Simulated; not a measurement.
# CsBr: what the fields show

Input

```
crystal:
  lattice:
    - [0.0, 4.0917654365, 4.0917654365]
    - [4.0917654365, 0.0, 4.0917654365]
    - [4.0917654365, 4.0917654365, 0.0]
  atoms:
    - { symbol: Cs, position: [0.0, 0.0, 0.0] }
    - { symbol: Br, position: [0.25, 0.25, 0.25] }
kpoints:
  mp_grid: { grid: [6, 6, 6] }
  band_path:
    path:
      - [0.0, 0.0, 0.0]
      - [-0.5, -0.5, 0.0]
      - [-0.375, -0.375, 0.25]
      - [-0.375, 0.0, 0.375]
      - [0.0, 0.0, 0.5]
      - [-0.5, -0.25, 0.25]
      - [0.25, -0.5, -0.25]
    npoints: 1
hamiltonian:
  xc: pbe
scf:
  occupations: { method: fixed }
  n_extra_bands: 8
magnetization:
  noncollinear: true
  spin_orbit: true
output:
  forces: true
  stress: true
  eigenvalues: true
  write_density: true
  write_potential: true
  elf: true
  volumetric_format: npy
```

Launched as:

```sh
dft run input.yaml --threads 2 --pin off --max-ram 2211MiB --backend cpu --events-out ev --progress --plain --runs-dir out
```

Below, planes, directions and counts refer to the conventional cell (a = 8.18 Å, b = 8.18 Å, c = 8.18 Å, α = 90.00°, β = 90.00°, γ = 90.00°).

Space group F-43m; started from the zincblende prototype, which need not be the ambient phase.

These are results of an electronic-structure code, DFT, PBE with spin-orbit coupling, plane waves, PAW, not measurements.

In a PAW calculation such maps are meaningful between the atoms, not at the nuclei.

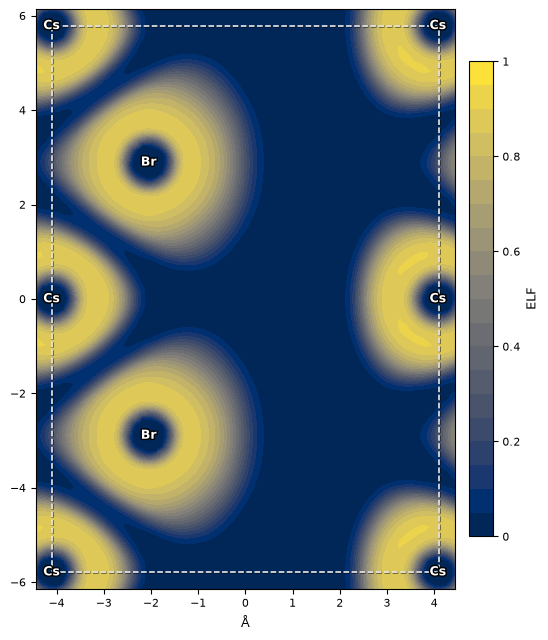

Figure 1. Electron localisation function on the (011) plane of the conventional cell.

Question: Interpret the plot.

Answer: Atoms in the plane: Cs and Br. Cs–Br (3.54 Å): the ELF is about 0.05 at the midpoint: a largely ionic contact. The features right at Cs lie inside the PAW spheres, where the map follows smoothed inner orbitals and isn't to be read closely.

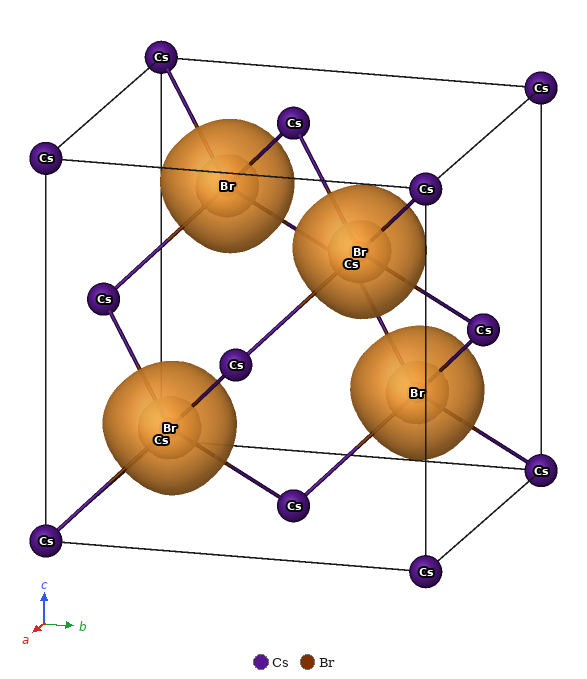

Figure 2. Isosurface of the electron localisation function at 0.75 (orange), seen slightly off an axis. Core shells and regions of very low density are left out. Sticks mark near contacts.

Question: What do the ELF domains correspond to?

Answer: The surface consists of four regions wrapped around Br (the valence shell of each), counted in one cell of 8 atoms. Any copies at cell faces, edges or corners count once.

Question: Does the calculation give a band gap?

Answer: It is gapped, with a Kohn–Sham gap of 3.9 eV at the computed k-points (the band edges may lie off the mesh, which would make the gap smaller).

The run behind this (2 atoms in its input) took 10 s of wall time on 2 threads of Arm Neoverse V1, with a peak memory of 0.58 GiB. The host was shared, so the time is rough. The program was a development build.
